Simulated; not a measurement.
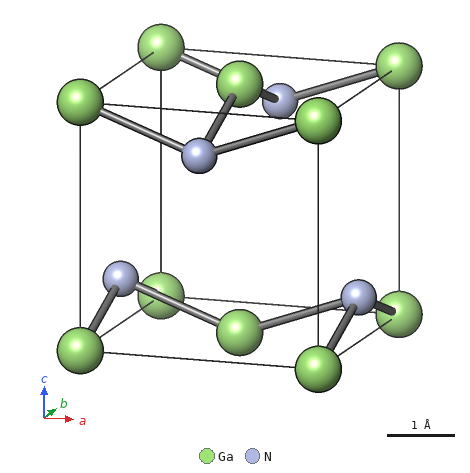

An orthographic ball-and-stick view of the structure, slightly off an axis. The frame is the conventional unit cell; atoms at its boundary are shown with their periodic copies. Cell: a = 3.76 Å, b = 3.76 Å, c = 3.82 Å, α = 90.00°, β = 90.00°, γ = 90.00°.

The initial geometry was a random cell made by a generator, so it need not be a real form of the compound. Earlier steps of the study may have refined or changed the cell and positions. It went into a calculation with the program.

Describe the crystal.

Answer. It has the composition GaN. The lattice is primitive tetragonal and the space group P4/nmm (No. 129). Atoms per cell: 4 (2 Ga, 2 N). Ga bonds to four N at about 2.0 Å. N is coordinated by four Ga at about 2.0 Å. Some metal-metal contacts may not be counted. The contacts within bonding distance build GaN layers parallel to (001).

The calculation used an electronic-structure code, DFT PBE, scalar-relativistic, plane waves, PAW, with a basis cut at 420 eV, an 8×8×8 k-point mesh, Gaussian smearing of 0.02 eV, no spin polarisation.

How large a gap does the method give, if there is one?

Answer. A semiconductor at this level, with a gap of 0.83 eV, indirect.

What charge does Bader's analysis assign to each element?

Answer. Ga +1.57 e; N -1.57 e.

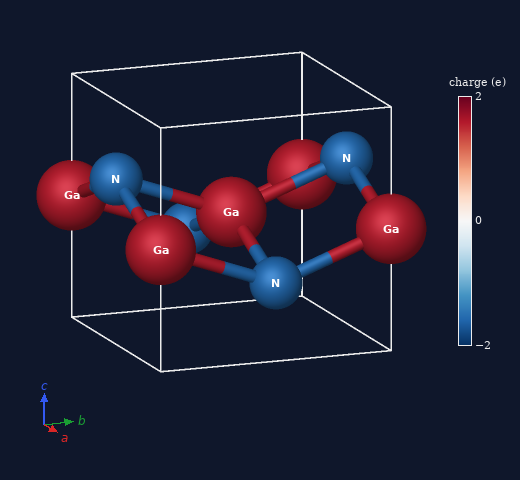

The atoms coloured by those charges. The run's cell of 4 atoms is drawn, so axes and origin can differ from the first picture.

Can this geometry be taken as optimised?

Answer. Yes. The largest force is 0.01 eV/Å. The pressure is 0.0 GPa, close to zero.

Time and hardware: the PBE single point behind this (4 atoms in its input) took 67 s (wall time) on one thread of Intel Xeon Platinum 8259CL (Skylake/Cascade Lake), with a peak memory of 0.45 GiB. The command was `dft run input.yaml --threads 1 --pin off --max-ram 2560MiB --backend cpu --events-out ev --progress --plain --runs-dir out`. The host was shared with other jobs. The program was a development build.
